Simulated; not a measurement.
**Run report: LaHg2, band-structure calculation (part 1 of 2)**

System: LaHg2 (slab, 12 atoms in the cell).
Method: DFT PBEsol, scalar-relativistic, plane waves, PAW, no spin polarisation.

It belongs to a series of runs on one base structure; here: bands of the relaxed slab. Figures and captions count atoms from 1; the log counts them from 0 in places.

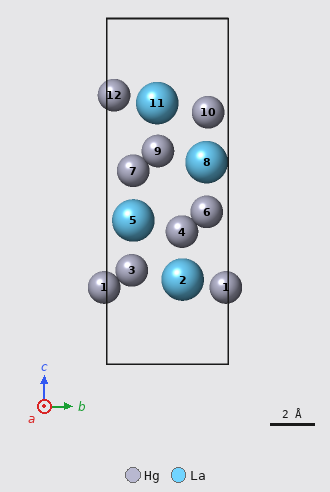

*The structure (spheres-only view of the cell of the calculation, with the vacuum cut short, along the a axis; atoms are numbered from 1 in the order of the input).*

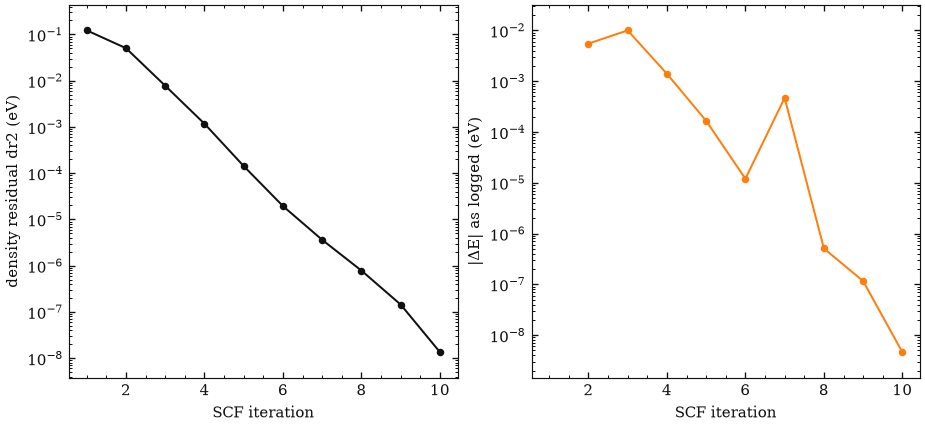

*Convergence of the self-consistent field: density residual dr2 and size of the energy change against the SCF iteration.*

The residual falls at every step.

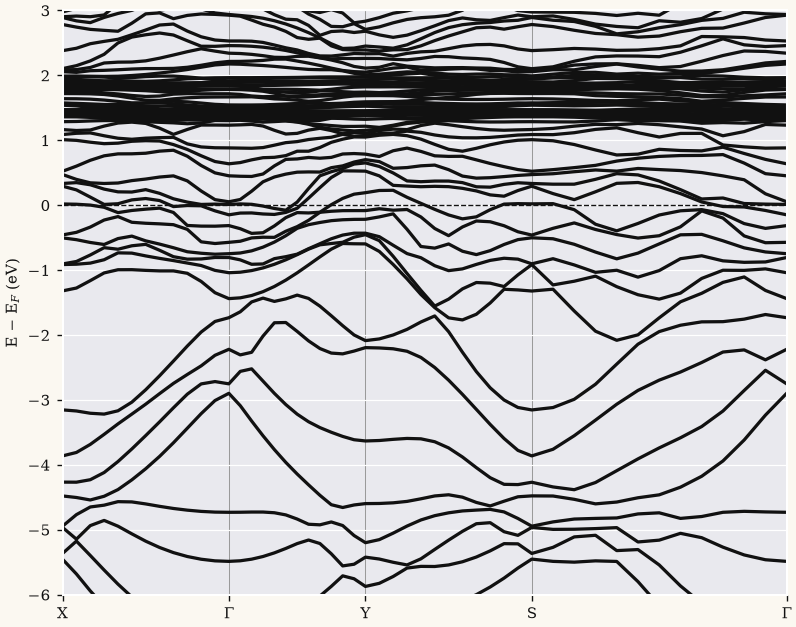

*Band structure along X–Γ–Y–S–Γ, with energies from the Fermi level.*

Bands cross the Fermi level: a metal at this level of theory.

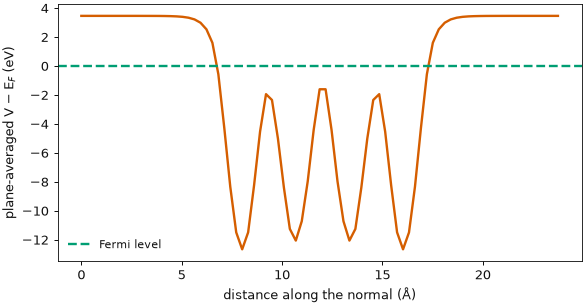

*Plane average of the electrostatic potential energy of an electron across the cell, from the Fermi level.*

The vacuum level lies 3.47 eV above the Fermi level.

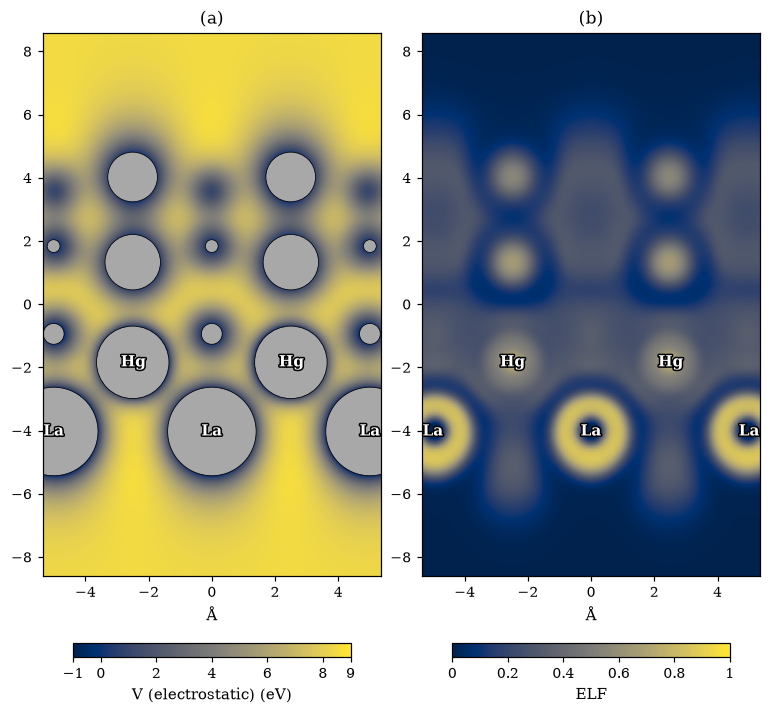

*(a) electrostatic potential energy of an electron; (b) ELF on the (010) plane of the calculation cell, a cut from vacuum to vacuum. Grey discs, where drawn, cover atomic cores.*

Atoms in the plane: La and Hg. La–Hg (3.32 Å): the ELF is about 0.15 at the midpoint (no localised pair between them). The strong features right at La and Hg lie inside the PAW spheres (semicore, d or f shells) and say nothing about bonding. In a PAW calculation such maps are meaningful between the atoms, not at the nuclei.

These pictures come from the run below.

**Input file**
```yaml
crystal:
  lattice:
    - [5.0032591709, 0.0, 0.0]
    - [-2.5016295854, 5.5555537829, 0.0]
    - [0.0, 0.0, 24.0394759035]
  atoms:
    - { symbol: Hg, position: [0.4908910509, -0.019969461, 0.3174589658] }
    - { symbol: La, position: [0.8132126891, 0.625041241, 0.3325160088] }
    - { symbol: Hg, position: [0.1043131741, 0.2071685841, 0.3498540552] }
    - { symbol: Hg, position: [0.3100222442, 0.6194321881, 0.423507473] }
    - { symbol: La, position: [0.6098468162, 0.2199494542, 0.4446373926] }
    - { symbol: Hg, position: [0.9114536479, 0.8226040591, 0.4609798461] }
    - { symbol: Hg, position: [0.1092779557, 0.2188591918, 0.5390201411] }
    - { symbol: La, position: [0.4108847431, 0.821513818, 0.5553626196] }
    - { symbol: Hg, position: [0.7107095006, 0.4220312992, 0.5764924652] }
    - { symbol: Hg, position: [0.9164182351, 0.8342942976, 0.6501460051] }
    - { symbol: La, position: [0.2075188371, 0.4164217094, 0.6674839594] }
    - { symbol: Hg, position: [0.5298404782, 0.0614323629, 0.6825410679] }
basis:
  ecutwfc: 420
kpoints:
  mp_grid: { grid: [8, 6, 1] }
  band_path:
    path: [[0.5, 0, 0], [0, 0, 0], [0, 0.5, 0], [0.5, 0.5, 0], [0, 0, 0]]
    npoints: 12
hamiltonian:
  xc: pbesol
scf:
  occupations: { method: gaussian, width: 0.1 }
  n_extra_bands: 50
output:
  forces: true
  eigenvalues: true
  hubbard: { sites: [{ species: La, l: f }] }
  populations: true
  fatbands: true
  write_density: true
  write_potential: true
  elf: true
  volumetric_format: npy
efield:
  axis: 3
  dipole_correction: true
  ramp_width: 0.04
```

Command:
```bash
dft run input.yaml --threads 4 --pin off --max-ram 10240MiB --backend cpu --events-out ev --progress --plain --runs-dir out
```

**Log**
```
La: projections on atomic orbitals take those of the free atom [Kr 4d10] 4f0 5s2 5p6 5d1 6s2, of charge +0.00 (hamiltonian.pseudopotentials.projection_atoms); the dataset's partial waves leave at most 1.9e-5 of an orbital's norm unspanned inside its sphere
scf.n_extra_bands = 50 over 102 filled bands (N_el = 204.0): the run solves 152 bands
Engine: dft, aarch64-unknown-linux-gnu
Pseudopotentials: kind: paw
Pseudopotential: Hg, paw, valence charge 20, recommended cutoff 420 eV (normal), Hg.paw
Pseudopotential: La, paw, valence charge 11, recommended cutoff 420 eV (normal), La.paw
Functional definition: PBEsol
  exchange = pbesol_x
  correlation = pbesol_c
Crystal: 12 atoms, lattice volume = 668.198 Å³
Basis set: ecut = 420 eV, 13047 PW (Γ), exchange–correlation on 72×90×324 points (8 copies of the dense FFT grid, shifted against one another)
Bands: 152, of which v1, the nominal top of the filled ones, is band 102 counted from 1 (101 counted from 0)
Symmetry: 1 space group operations
k-points: 26 of 48 (time reversal used)
Non-local potential: Hg, projectors of the file, l = 0: 3, l = 1: 2, l = 2: 2, l = 3: 1
Non-local potential: La, projectors of the file, l = 0: 3, l = 1: 2, l = 2: 2, l = 3: 3
PAW form: soft (Blöchl's): semilocal exchange-correlation on the pseudo side does not see the compensation charge
PAW frozen core: Hg, regenerated for the run's functional, and the local potential with it (the file was generated under x = pbe(κ = 0.804, μ = 0.2195149727645171), c = pbe(β = 0.06672455060314922))
PAW frozen core: La, regenerated for the run's functional, and the local potential with it (the file was generated under x = pbe(κ = 0.804, μ = 0.2195149727645171), c = pbe(β = 0.06672455060314922))
PAW one-centre angular grid: Hg, 590 points (default); XC on 64 Gauss nodes
PAW one-centre angular grid: La, 590 points (default); XC on 64 Gauss nodes
Initial density: superposition of atomic densities (neutral atoms: chi_scale 0, normalization atom), corrected by the library's trained network
Initial wavefunctions: pseudopotential atomic-orbital guess
Functional: x = pbesol(κ = 0.804, μ = 0.12345679012345678), c = pbesol(β = 0.046)
SCF iter   1: F=—  HF=-133993.564792 eV  |F-HF|=—  |Δ(HF+E_count)|=         —  Δρ=2.77e-3  dr2=1.22e-1  ethr=1.77e-3  p=-0.000 e·Å  D=-6.07e-8 V/Å  ΔV_dip=0.00 eV  dr2_dipole=6.90e-7  V_vac-E_F(+/−)=3.62/3.62 eV  ⟨swp⟩=7.3  Hψ=16979  notcnv=0  defer=35
efield: sawtooth ramp at fractional position 0.9800 (placed from the atoms, in the widest stretch of the axis that holds none; the zero of the levels goes with the place), width 0.0400; the density the first Hamiltonian is built on has a dipole p = -0.000 e·Å; the dipole correction subtracts the counter field D = -6.07e-8 V/Å, which shifts the + side's vacuum level by +0.00 eV against the − side's; the planar-averaged density in the ramp window peaks in size at 3.4e-5 e/Å³
preconditioner: auto → LDOS  [metal: Δε(μ)=0.007 eV  Ē_g=10.087 eV  σ=0.100 eV  W_gap=0.04  n_scr=118 (ndim 8)  ℏωp=16.5 eV  f_vac=0.507  D(μ)=12.03/eV (n_scr^D=70)  β→1.0]
SCF iter   2: F=—  HF=-133993.570283 eV  |F-HF|=—  |Δ(HF+E_count)|=   5.49e-3  Δρ=2.25e-3  dr2=5.03e-2  ethr=5.98e-5  p=0.000 e·Å  D=1.40e-6 V/Å  ΔV_dip=-0.00 eV  dr2_dipole=1.94e-7  V_vac-E_F(+/−)=3.52/3.52 eV  ⟨swp⟩=2.0  Hψ=6446  notcnv=0  defer=1100
SCF iter   3: F=—  HF=-133993.560262 eV  |F-HF|=—  |Δ(HF+E_count)|=   1.00e-2  Δρ=8.43e-4  dr2=7.74e-3  ethr=2.47e-5  p=0.000 e·Å  D=2.19e-6 V/Å  ΔV_dip=-0.00 eV  dr2_dipole=8.39e-8  V_vac-E_F(+/−)=3.51/3.51 eV  ⟨swp⟩=2.3  Hψ=4704  notcnv=0  defer=1100
SCF iter   4: F=—  HF=-133993.558866 eV  |F-HF|=—  |Δ(HF+E_count)|=   1.40e-3  Δρ=2.95e-4  dr2=1.17e-3  ethr=3.79e-6  p=-0.000 e·Å  D=-2.34e-7 V/Å  ΔV_dip=0.00 eV  dr2_dipole=4.44e-8  V_vac-E_F(+/−)=3.49/3.49 eV  ⟨swp⟩=2.0  Hψ=5508  notcnv=0  defer=1100
SCF iter   5: F=—  HF=-133993.558700 eV  |F-HF|=—  |Δ(HF+E_count)|=   1.66e-4  Δρ=1.14e-4  dr2=1.42e-4  ethr=5.73e-7  p=-0.000 e·Å  D=-6.43e-8 V/Å  ΔV_dip=0.00 eV  dr2_dipole=2.38e-9  V_vac-E_F(+/−)=3.47/3.47 eV  ⟨swp⟩=2.0  Hψ=4945  notcnv=0  defer=1100
SCF iter   6: F=—  HF=-133993.558688 eV  |F-HF|=—  |Δ(HF+E_count)|=   1.20e-5  Δρ=4.15e-5  dr2=1.94e-5  ethr=6.98e-8  p=0.000 e·Å  D=4.28e-7 V/Å  ΔV_dip=-0.00 eV  dr2_dipole=2.32e-10  V_vac-E_F(+/−)=3.47/3.47 eV  ⟨swp⟩=2.8  Hψ=6247  notcnv=0  defer=1100
SCF iter   7: F=—  HF=-133993.559158 eV  |F-HF|=—  |Δ(HF+E_count)|=   4.69e-4  Δρ=1.72e-5  dr2=3.61e-6  ethr=9.51e-9  p=0.000 e·Å  D=6.41e-8 V/Å  ΔV_dip=-0.00 eV  dr2_dipole=5.91e-12  V_vac-E_F(+/−)=3.47/3.47 eV  ⟨swp⟩=2.0  Hψ=5196  notcnv=0  defer=677
SCF iter   8: F=—  HF=-133993.559158 eV  |F-HF|=—  |Δ(HF+E_count)|=   5.10e-7  Δρ=6.92e-6  dr2=7.82e-7  ethr=1.77e-9  p=-0.000 e·Å  D=-6.79e-9 V/Å  ΔV_dip=0.00 eV  dr2_dipole=2.89e-11  V_vac-E_F(+/−)=3.47/3.47 eV  ⟨swp⟩=2.2  Hψ=4576  notcnv=0  defer=677
SCF iter   9: F=—  HF=-133993.559158 eV  |F-HF|=—  |Δ(HF+E_count)|=   1.16e-7  Δρ=3.37e-6  dr2=1.44e-7  ethr=3.83e-10  p=-0.000 e·Å  D=-1.30e-7 V/Å  ΔV_dip=0.00 eV  dr2_dipole=1.48e-12  V_vac-E_F(+/−)=3.47/3.47 eV  ⟨swp⟩=2.1  Hψ=4435  notcnv=0  defer=677
SCF iter  10: F=-133993.559158 eV  HF=-133993.559158 eV  |F-HF|=4.54e-9  |Δ(HF+E_count)|=   4.63e-9  Δρ=1.15e-6  dr2=1.35e-8  ethr=4.90e-11  p=-0.000 e·Å  D=-1.03e-7 V/Å  ΔV_dip=0.00 eV  dr2_dipole=3.90e-12  V_vac-E_F(+/−)=3.47/3.47 eV  ⟨swp⟩=18.3  Hψ=32480  notcnv=0
SCF 1 converged in 10 iterations: F = -133993.559158 eV  dr2 = 1.35e-8
  greatest PAW one-centre occupation: 1.000 electrons in one spin orbital (limit 2), on the Hg atom at site 6 (counted from 0), in its partial waves of l = 0
NSCF: frozen V_eff on 49 k-points
efield: sawtooth ramp at fractional position 0.9800 (kept from the solve that this one continues, or follows in the run), width 0.0400; the density the first Hamiltonian is built on has a dipole p = -0.000 e·Å; the dipole correction subtracts the counter field D = -1.03e-7 V/Å, which shifts the + side's vacuum level by +0.00 eV against the − side's; the planar-averaged density in the ramp window peaks in size at 6.0e-6 e/Å³
WARN: The output density's exchange-correlation potential varies sharply where the density is thin. Do not read a vacuum level from v_tot or v_xc, or from such a field of the output density. On a cell that repeats whose density bears no net charge and no dipole along the vacuum's axis use v_es (v_loc + v_h of the components); under efield.dipole_correction with no amplitude use v_es + v_field, which holds any external_charges[].barrier, or the levels of the report's work_function block, which leave it out; under a non-zero efield.amplitude the vacuum is tilted and has no level; on a cell that repeats and bears such a dipole with no correction it is tilted too, and efield.dipole_correction with no amplitude gives each side of its ramp a level where efield: is served; in a cell that repeats whose density bears a net charge (total_charge, or a fill off its count) it is curved and has none; of a slab under crystal.periodic whose density bears no net charge use v_es, which has a level on each side, short of where the two are joined; of another it falls or rises all the way out and has none; of a slab beside external_charges read slab_vacuum_level instead, which it has where they leave it neutral. The grid or the basis barely resolves most such structure, and the values can differ between equally converged runs; as a rule a tighter scf.convergence.dr2_threshold does not remove it. Where the density itself ripples (under the LDA too) a higher basis.ecutwfc lessens it. The files hold the spikes' plane waves up to the density's cutoff. Files: v_tot_of_output_density and the like, and their columns of v_z.tsv (output.write_potential); v_xc_of_output_density and the like, and their columns of v_comp_z.tsv (output.write_potential_components). Measured: with its Gaussian average of σ = 0.25 Å subtracted twice, the exchange-correlation potential is over 0.1 eV at 3598 of the grid points where the equally averaged density (valence and model cores) is under 1e-3 e/Å³, and 1.06 eV at the most among them, at an averaged density of 1.1e-7 e/Å³. The input density's (outcome.potential() and, of a run that writes arrays, v_tot and v_xc) is over 0.1 eV, so measured, at 3 points of its own thin density, 0.158 eV at the most. See output.write_potential in the manual, Limitations
SCF converged after 10 iterations
Free energy (F): -133993.559158 eV
Harris-Foulkes:  -133993.559158 eV  (|F-HF|=4.54e-9)
Internal energy: -133993.498360 eV  (E = F + TS)
E sigma→0 (E₀):  -133993.528759 eV
Entropy (-TS):   -0.060798 eV (-5.066 meV/atom)
Fermi energy:    5.003032 eV
Dipole field:    D = -0.000002 V/Å  (p = -0.000006 e·Å, saw-weighted, corrected)
Work function:   Φ+ = 3.4670 eV   Φ− = 3.4670 eV
Levels:          The Fermi level and band energies are counted from a zero that moves with the ramp; work functions are not
```

Cost: the PBEsol single point behind this (12 atoms in its input) took 7.2 min on 4 threads of Arm Neoverse V1, with a peak memory of 4.7 GiB. The host was shared with other jobs. The program was a development build.
